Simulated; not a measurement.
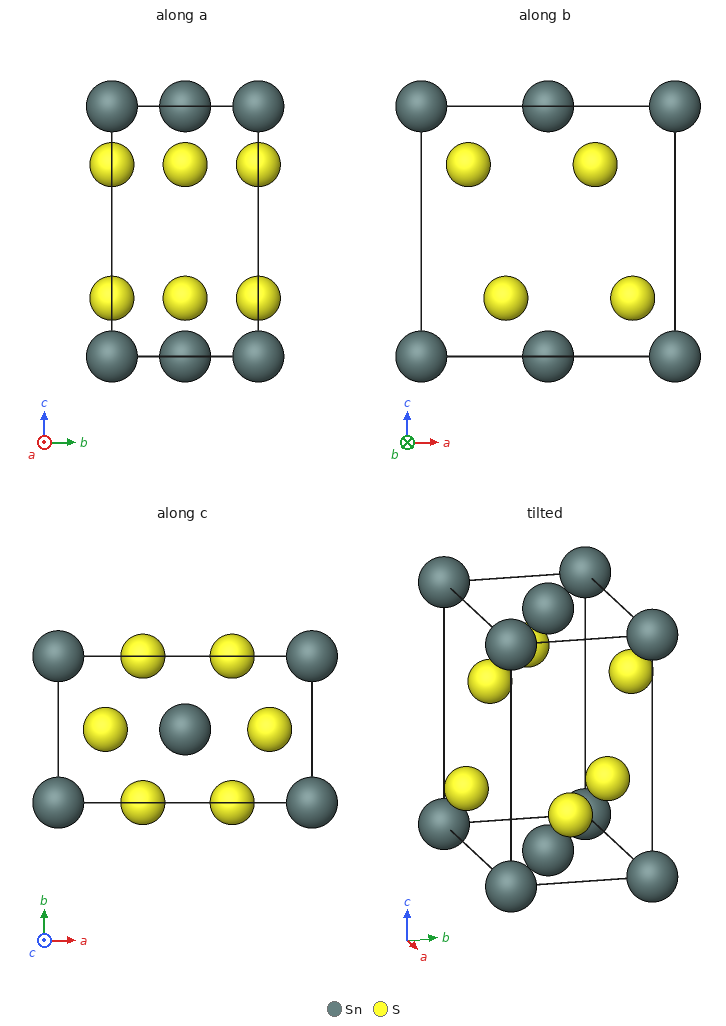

An orthographic spheres-only view of the structure, along the a axis, along the b axis, along the c axis and slightly off an axis. Lines trace the edges of the conventional unit cell.

Lattice parameters: a = 6.3627 Å, b = 3.6735 Å, c = 6.2751 Å, α = 90.000°, β = 90.000°, γ = 90.000°.

> Set out the cell and atoms as a CIF with its space group and independent sites, with free fractional coordinates to two decimals.

```cif
data_structure
_symmetry_space_group_name_H-M 'C m'
_symmetry_Int_Tables_number 8
_cell_length_a 6.3627
_cell_length_b 3.6735
_cell_length_c 6.2751
_cell_angle_alpha 90.000
_cell_angle_beta 90.000
_cell_angle_gamma 90.000
_cell_volume 146.67
loop_
_atom_site_label
_atom_site_type_symbol
_atom_site_symmetry_multiplicity
_atom_site_Wyckoff_symbol
_atom_site_fract_x
_atom_site_fract_y
_atom_site_fract_z
_atom_site_occupancy
Sn1 Sn 2 a 0.00 0.00 0.00 1
S1 S 2 a 0.8333 0.50 0.23 1
S2 S 2 a 0.69 0.00 0.77 1
```

The structure comes from a structure type known for this compound. The cell was then strained or its atoms displaced on purpose. The program was used for an electronic-structure calculation on it.

Timing: the r2SCAN single point behind this (3 atoms in its input) needed 3.3 s of wall time on 4 threads of Intel Xeon 6975P-C (Granite Rapids), with a peak memory of 0.6 GiB. Command: `dft run input.yaml --threads 4 --pin off --max-ram 7168MiB --backend cpu --events-out ev --progress --plain --runs-dir out`. The host was shared with other jobs. The program was a development build.
